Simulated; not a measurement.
System: SiO₂, space group R-3m (No. 166) (cell built by us, not taken from a database).

Starting cell:
```xyz
3
Lattice="2.6873 0.0003 0.0129 1.3432 2.3274 0.0329 1.3203 0.7217 4.5902" Properties=species:S:1:pos:R:3 pbc="T T T"
Si    0.0000    0.0000    0.0000
O     1.3391    0.7655    0.9301
O     4.0117    2.2838    3.7058
```

Calculation: optical phonons of an insulator on the approach to the zone centre along x, y and z with the field of polar modes, imaginary frequencies are negative; plane waves with PAW datasets. Level: PBE with D3(BJ), no spin polarisation.

| setting | value |
| --- | --- |
| wave cutoff | 420 eV |
| k mesh | 10×10×6 |
| occupations | fixed |
| pressure | 0 GPa |

Predict the polar optical modes, transverse and longitudinal, for each direction of approach to the zone centre.

Along x the polar lines lie at 555.9, 834.3, 938.6 cm⁻¹; along y the polar lines lie at 556.0, 834.3, 938.6 cm⁻¹; along z the polar lines lie at 556.0, 556.0, 942.0 cm⁻¹ (lines above 2 % of the strongest).

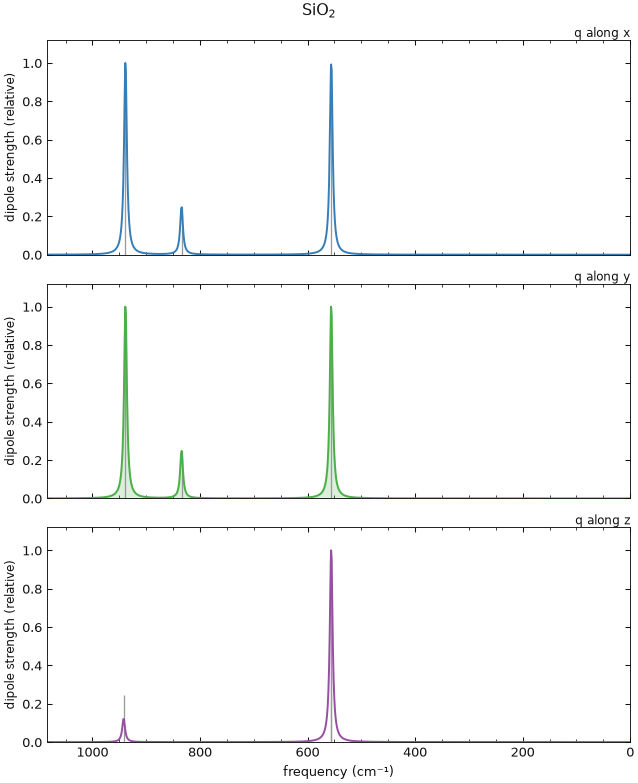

Lines are broadened by Lorentzians of 6.2 cm⁻¹ full width; each panel is scaled to its strongest line.

Time and hardware: the PBE+D3(BJ) phonon run behind this took 1.8 min of wall time on one thread of AMD EPYC 7R43 (Zen 3), with a peak memory of 0.71 GiB. Launch command: `dft run input.yaml --threads 1 --pin off --max-ram 2560MiB --backend cpu --events-out ev --progress --plain --runs-dir out`. The host was shared with other jobs. The program was a development build.
